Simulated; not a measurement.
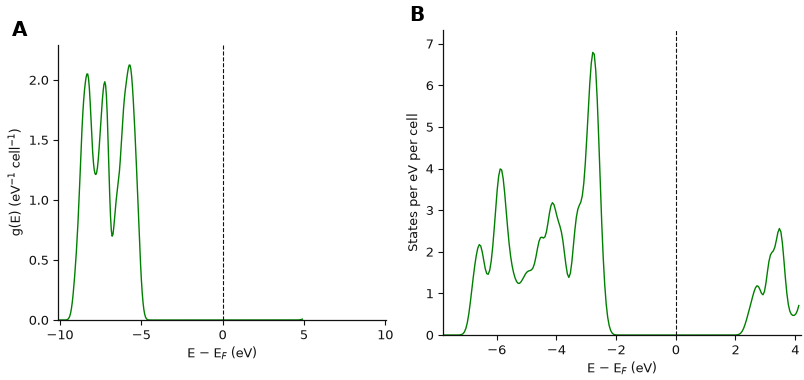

Two computed total densities of states (energies from the Fermi level, put mid-gap where there is a gap; curves built from the levels of the k mesh are broadened by Gaussians of 0.3 to 0.4 eV).

Q: Match each plot to its system.
1. LiF, space group P4/mmm (No. 123), 2 atoms in the cell, CsCl type, biaxial (xy) strain +0.4%; HSE06, the program
2. BeBr₂, space group P-3m1, 3 atoms in the cell, 1T (CdI2) bulk type, hydrostatic strain +5.8%; r2SCAN, the program

A: A is 1 (LiF: gap 10.1 eV, 2 atoms in the cell); B is 2 (BeBr₂: gap 4.8 eV, 3 atoms in the cell).

Timing: of two timed runs behind this (inputs of 2 to 3 atoms), the shorter took 5.4 s of wall time and the longer 24 s, on 4 threads of Arm Neoverse N1. The hosts were shared with other jobs. The program was a development build.
